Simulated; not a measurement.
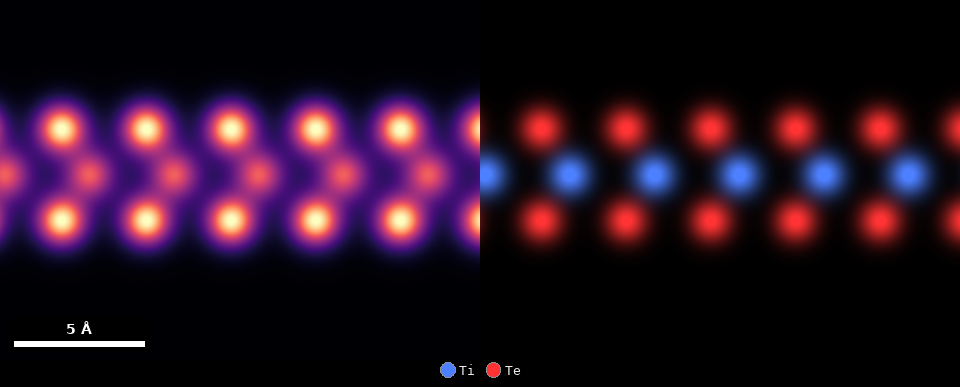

Cross-section of a slab, seen along a direction in its plane, the normal pointing up. Simulated as the projected potential of neutral atoms (B = 0.5 Å²) blurred by a 1.20 Å probe, the thin-sample limit of integrated differential phase contrast. Atomic positions: the end point of a relaxation in a fixed cell with DFT PBE+D3(BJ), scalar-relativistic, plane waves, PAW; the starting structure was generated, so it need not be a known form of this composition. The right panel is a simulated map of the elements in the same area (atoms counted along the beam, one colour per element).

### How many atomic planes does the slab have, and what do they hold from top to bottom?

3 planes (atoms within 0.35 Å in height count as one plane):

| plane | content | depth below the top plane (Å) |
| --- | --- | --- |
| 1 | Te | 0.0 |
| 2 | Ti | 1.8 |
| 3 | Te | 3.5 |

### How thick is it, and how does it end on either side?

The outermost planes are 3.5 Å apart. The upper face ends in Te and the lower in Te, so the sequence of planes is the same from both sides.

The model is a sheet of composition TiTe2.

Run time: the PBE+D3(BJ) relaxation behind this (3 atoms in its input) took 82 s of wall time on one thread (processor not recorded). The program was a development build.
